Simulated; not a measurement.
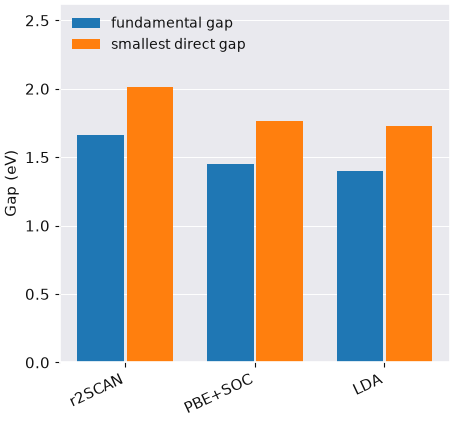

Gaps of LaCuS₂, space group R-3m, 4 atoms in the cell, at several levels of theory on one cell (plane waves and PAW; edges over the mesh and the special points).

How does the gap depend on the level, and does its kind change?

Answer. In rising order: LDA 1.40 eV, PBE+SOC 1.45 eV and r2SCAN 1.66 eV. It is indirect at every level.

Timing: 3 timed runs behind this (inputs of 4 atoms) took 5.1 to 61 s of wall time each, on 2 threads (processor not recorded). The program was a development build.
